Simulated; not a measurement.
The calculation's input:

```
crystal:
  lattice:
    - [4.2258177409, 0.0, 0.0]
    - [-2.1129088705, 3.6596655154, 0.0]
    - [0.0, 0.0, 7.1540155527]
  atoms:
    - { symbol: In, position: [0.3333333333, 0.6666666667, 0.0028732952] }
    - { symbol: In, position: [0.6666666667, 0.3333333333, 0.5028732952] }
    - { symbol: As, position: [0.3333333333, 0.6666666667, 0.3721267048] }
    - { symbol: As, position: [0.6666666667, 0.3333333333, 0.8721267048] }
kpoints:
  mp_grid: { grid: [12, 12, 4] }
  band_path:
    path:
      - [0.0, 0.0, 0.0]
      - [0.5, 0.0, 0.0]
      - [0.3333333333, 0.3333333333, 0.0]
      - [0.0, 0.0, 0.5]
      - [0.5, 0.0, 0.5]
      - [0.3333333333, 0.3333333333, 0.5]
      - [0.0, 0.0, -0.039225]
    npoints: 1
hamiltonian:
  xc: r2scan
scf:
  occupations: { method: fermi_dirac, width: 0.02 }
  n_extra_bands: 5
output:
  forces: true
  stress: true
  eigenvalues: true
  write_density: true
  write_potential: true
  elf: true
  volumetric_format: npy
```

Run with:

```sh
dft run input.yaml --threads 4 --pin off --max-ram 4608MiB --backend cpu --events-out ev --progress --plain --runs-dir out
```

Below, planes, directions and counts refer to the conventional cell (a = 4.23 Å, b = 4.23 Å, c = 7.15 Å, α = 90.00°, β = 90.00°, γ = 120.00°).

Space group P6₃mc; started from the wurtzite prototype, which need not be the ambient phase; changed on purpose from its base cell (epitaxial xy strain -2.0%).

Computed with DFT, r2SCAN, plane waves, PAW.

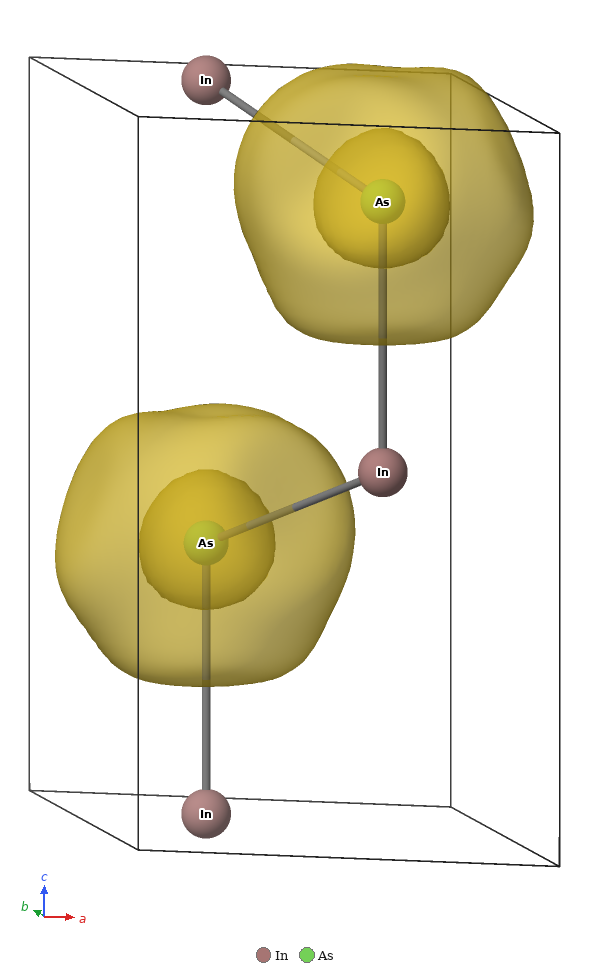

InAs. Isosurface of the electron localisation function at 0.55 (yellow), seen slightly off an axis. Only the valence region is drawn (cores and ρ < 0.01 e/Å³ removed). Sticks mark near contacts.

In a PAW calculation such maps are meaningful between the atoms, not at the nuclei.

Identify the bonds, lone pairs and shells in this picture.

The ELF exceeds this value in two regions on As in which the atom's valence shell and bonds are merged, counted in one cell of 4 atoms. Regions shared between cells count once.

Values along some short contacts:
In–As (2.61 Å): the ELF peaks at about 0.75 between the atoms: a shared electron pair.

The r2SCAN single point behind this (4 atoms in its input) took 17 s of wall time on 4 threads of Arm Neoverse V1, with a peak memory of 0.68 GiB. The host was shared, so the time is rough. The program was a development build.
